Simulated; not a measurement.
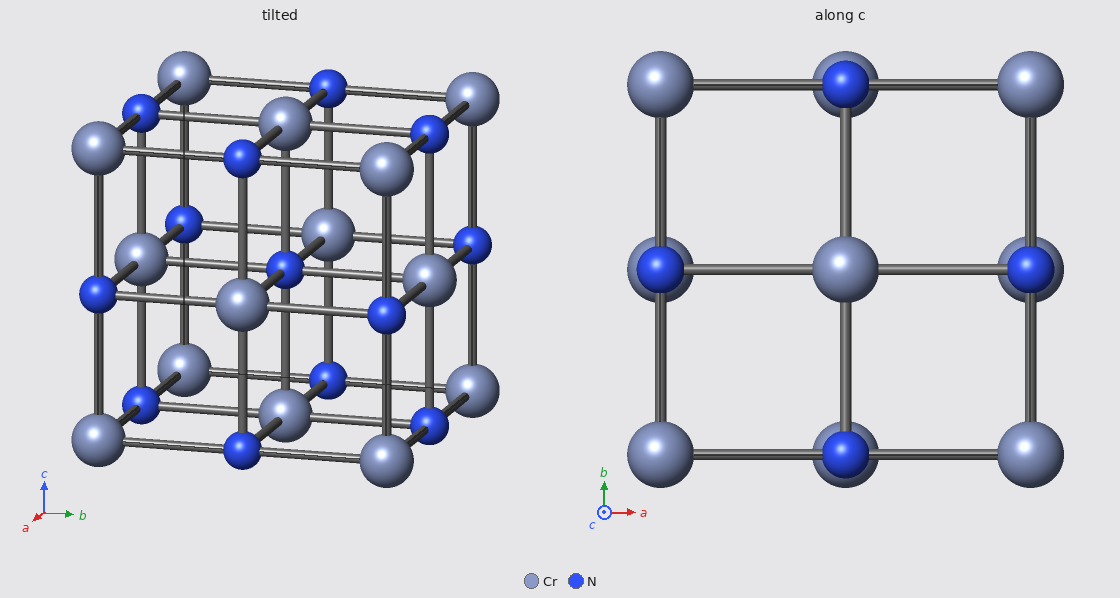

Drawn in the ball-and-stick manner and seen slightly off an axis and along the c axis. One conventional unit cell is framed, with atoms on its boundary repeated. Cell: a = 4.23 Å, b = 4.23 Å, c = 4.23 Å, α = 90.00°, β = 90.00°, γ = 90.00°.

Note that this is a generated cell, made by putting these elements into a known structure type (the compound may or may not exist in this form), and that it hasn't been relaxed. An electronic-structure calculation with the program was run on it.

> What is this?

The solid is CrN. Its lattice is face-centred cubic, its space group Fm-3m (No. 225). It belongs to the family called rock salt (NaCl type). The cell comprises 4 formula units: 4 Cr, 4 N. Around each Cr lie six N in an octahedral arrangement at about 2.1 Å. N is coordinated by six Cr in an octahedral arrangement at about 2.1 Å. Not all metal-metal contacts are counted. The bonds build a three-dimensional framework.

Calculation details: unnamed code, DFT, PAW plane waves, r2SCAN; plane-wave cutoff 500 eV, k-points about 0.35 Å⁻¹ apart, Fermi-Dirac smearing of 0.01 eV, collinear spins.

> Which atoms carry magnetic moments in this run, and how do they order?

The state reached is antiferromagnetic. Sizes: Cr 2.4 μB; net moment 0.0 μB in the run's cell of 4 atoms.

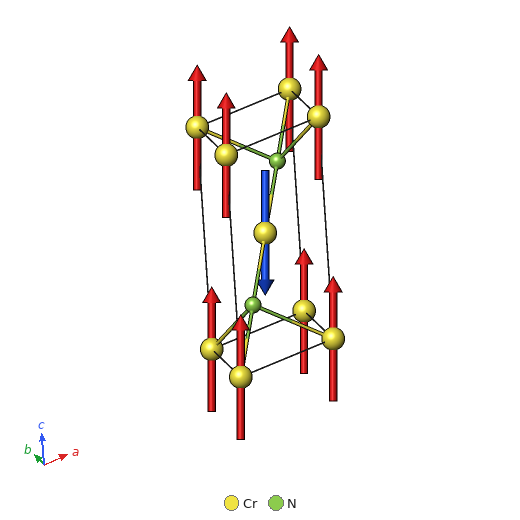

Site moments above 0.25 μB as arrows, small induced ones on non-metal atoms left out (red along the largest or up, blue against, purple across). The run's cell of 4 atoms is drawn in a reduced setting, so axes and origin can differ from the first picture.

> Predict the gap.

A semiconductor at this level, with a gap of 0.49 eV on the k-mesh.

> List the Bader charges.

Cr +1.62 e; N -1.62 e.

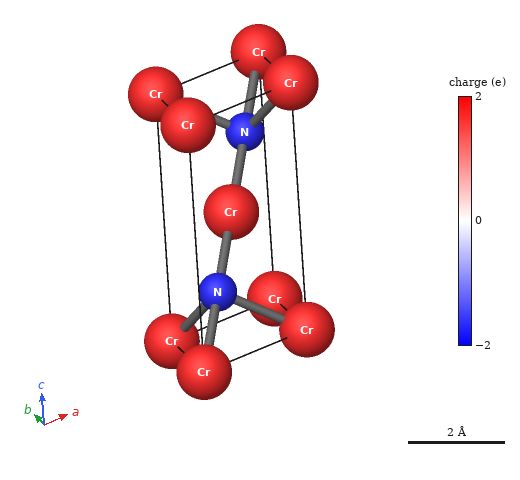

The atoms coloured by those charges. The run's cell of 4 atoms is drawn in a reduced setting, so axes and origin can differ from the first picture.

> Does the calculation find this structure at rest?

No. All forces vanish to within 0.01 eV/Å. The pressure is -12.8 GPa, so the cell would contract.

The run behind this (4 atoms in its input) took 49 s of wall time on one thread (processor not recorded). The program was a development build.
